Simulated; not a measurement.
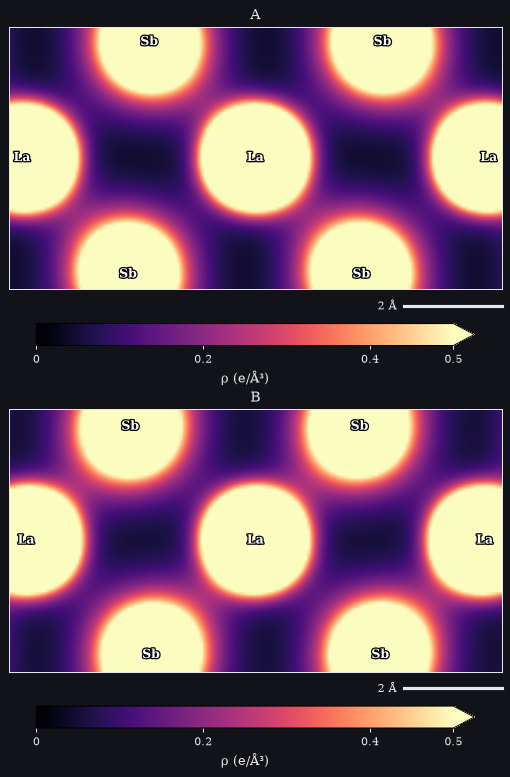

LaSb. The valence pseudo-density of two cells that differ in size and shape, on the (011) plane of each (indices in the axes of the calculation cell), at one length scale and on one colour scale: B has 37.9 Å³ an atom and A 36.5.

Level of theory: DFT PBE, scalar-relativistic, plane waves, PAW.

The density is the valence pseudo-density of a PAW calculation; it isn't the true density close to the nuclei.

The larger cell:

```
La Sb
1.0
     0.00000    3.46362    3.16229
     3.46362    0.00000    3.16229
     3.46362    3.46362    0.00000
La Sb
1 1
Direct
  0.50000 0.50000 0.50000
  0.00000 0.00000 0.00000
```

The smaller cell: a = 4.774 Å, b = 4.774 Å, c = 4.552 Å, α = 61.53°, β = 61.53°, γ = 56.95°.

**What changes from the larger cell to the smaller?**

From the larger cell to the smaller, the shortest La–Sb contact goes from 3.16 to 3.22 Å, and the density at its midpoint from 0.24 to 0.22 e/Å³; the pressure goes from −2.4 to −0.9 GPa.

Time and hardware: of two timed runs behind this (PBE single point; inputs of 2 atoms), the shorter needed 11 s of wall time and the longer 12 s, on 2 threads of Arm Neoverse V1. The hosts were shared with other jobs. The program was a development build.
